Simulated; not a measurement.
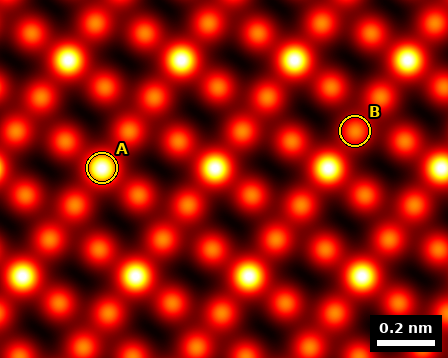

Integrated-DPC-like image of MoP$_{4}$ (I4/mmm, No. 139) along [111]. Simulated as the projected potential of neutral atoms (B = 0.5 Å²) blurred by a 0.61 Å probe, the thin-sample limit of integrated differential phase contrast. The display is stretched by a gamma of 0.8; percentages refer to the linear signal. Structure used: the end point of a relaxation with DFT PBE, scalar-relativistic, plane waves, PAW; the starting structure was generated, so it need not be a known form of this composition.

```
Mo P
1.0
     4.57473    0.00000    0.00000
     0.00000    4.57473    0.00000
     0.00000    0.00000    7.02054
Mo P
2 8
Cartesian
  0.0000 0.0000 0.0000
  2.2874 2.2874 3.5103
  0.0000 2.2874 1.7551
  2.2874 0.0000 1.7551
  0.0000 0.0000 2.3978
  2.2874 2.2874 1.1125
  2.2874 0.0000 5.2654
  0.0000 2.2874 5.2654
  2.2874 2.2874 5.9080
  0.0000 0.0000 4.6228
```

Q: What lies under each ring?

A: Mo (1 Mo per 4.77 Å along the beam; the brightest kind). B: P (1 P per 4.77 Å along the beam; about 45 % of the brightest peak). Brightness is counted from the darkest point of the image.

Run time: the PBE cell relaxation behind this (5 atoms in its input) took 98 s on one thread (processor not recorded). The program was a development build.
